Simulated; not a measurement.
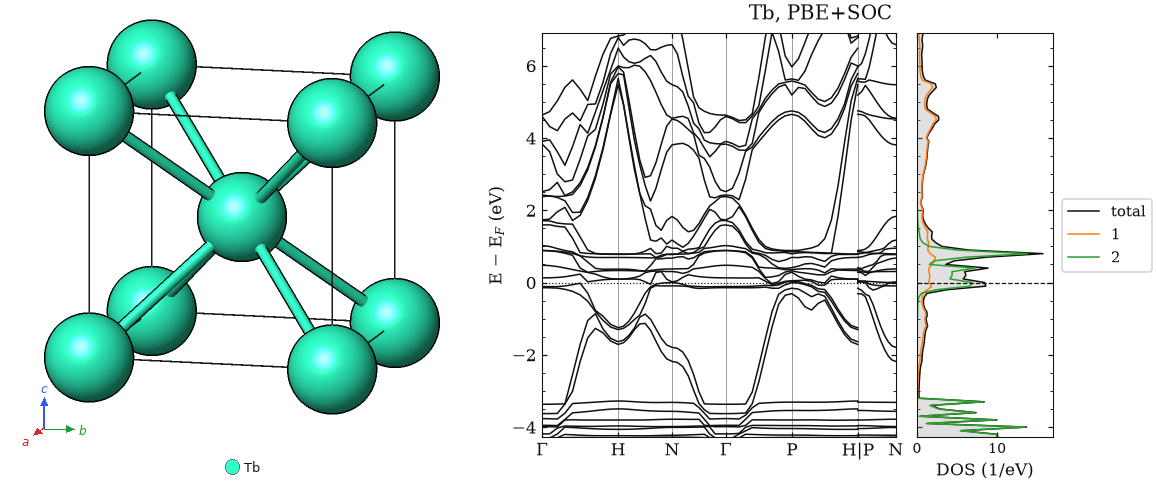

Band structure and density of states, beside the structure. Energies are counted from the Fermi level. The partial curves are projected on Löwdin-orthogonalised atomic shells.

System: Tb, space group Im-3m, 1 atom in the cell, bcc type; a = 3.48 Å, b = 3.48 Å, c = 3.48 Å, α = 109.47°, β = 109.47°, γ = 109.47°.

Level of theory: DFT PBE, spin-orbit coupling, plane waves, PAW, 14×14×14 k mesh.

**The numbered curves are projections. Which is which? The candidates: Tb 4f, Tb 5d.**

1 is Tb 5d; 2 is Tb 4f.

**Is there a gap at the Fermi level?**

A metal: bands cross the Fermi level along this path.

The run is magnetic, with a net spin moment of 5.9 μB a cell, so time reversal doesn't pair the spinor levels. The run may have settled in a state above the lowest, so this need not be the ground state.

Timing: the PBE single point with spin-orbit coupling behind this took 58 s (wall time) on 4 threads (processor not recorded). The program was a development build.
